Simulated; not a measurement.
Given this structure, coordinates from a relaxation with DFT, BLYP, plane waves (420 eV) with PAW, scalar-relativistic; the starting structure was generated, so it need not be a known form of this composition, written in its standard cell:

```
Yb
1.0
     9.24200    0.00000    0.00000
     0.00000    9.24200    0.00000
     0.00000    0.00000    9.24200
Yb
8
Direct
  0.75000 0.75000 0.75000
  0.00000 0.50000 0.00000
  0.75000 0.25000 0.25000
  0.00000 0.00000 0.50000
  0.25000 0.75000 0.25000
  0.50000 0.50000 0.50000
  0.25000 0.25000 0.75000
  0.50000 0.00000 0.00000
```

Question: Predict the [001] zone-axis pattern (120 kV, kinematic, B = 0.5 Å²).

Answer: The spots form a square net with both shortest vectors at d = 3.27 Å, 90.0° apart. They are 2 -2 0 and 2 2 0. The pattern has symmetry 4mm. The lattice centring (F) removes all reflections that break h + k = 2n, h + l = 2n; a glide plane extinguishes reflections such as 2 -4 0, 2 4 0, 4 -2 0; a screw axis and a glide plane both extinguish reflections such as 0 2 0, 2 0 0, 0 6 0.

Strongest reflections with d > 1.00 Å, one of each family (|F|² from tabulated Gaussian fits of the electron scattering factors, times a small damping for the curvature of the Ewald sphere):

| hkl | d (Å) | I (strongest = 100) |
| --- | --- | --- |
| 2 2 0 | 3.268 | 100 |
| 4 0 0 | 2.310 | 60 |
| 4 4 0 | 1.634 | 33 |
| 6 2 0 | 1.461 | 27 |
| 8 0 0 | 1.155 | 16 |
| 6 6 0 | 1.089 | 13 |

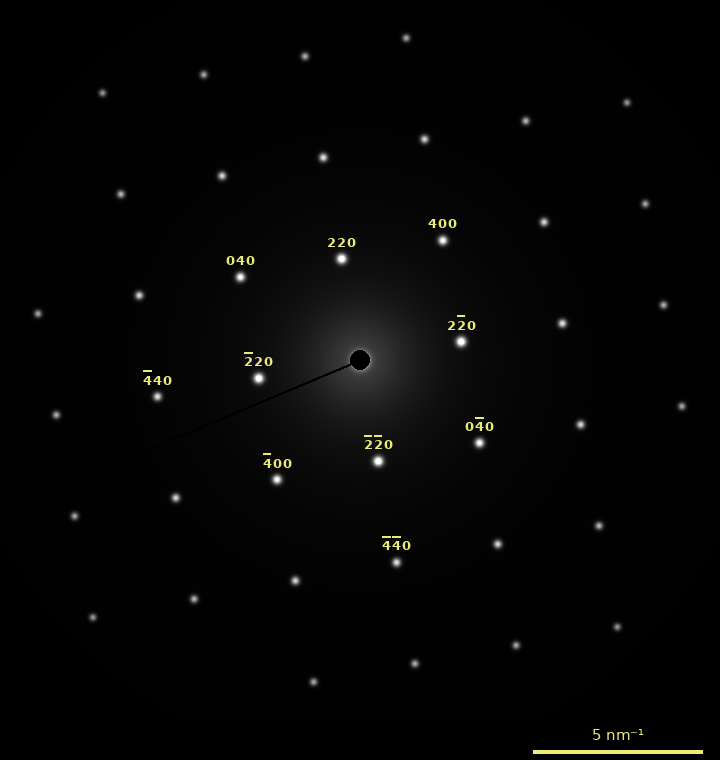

Calculated pattern, seen from the source side with [001] pointing towards the source.

Cost: the BLYP relaxation behind this (2 atoms in its input) took 28 s of wall time on 2 threads (processor not recorded). The program was a development build.
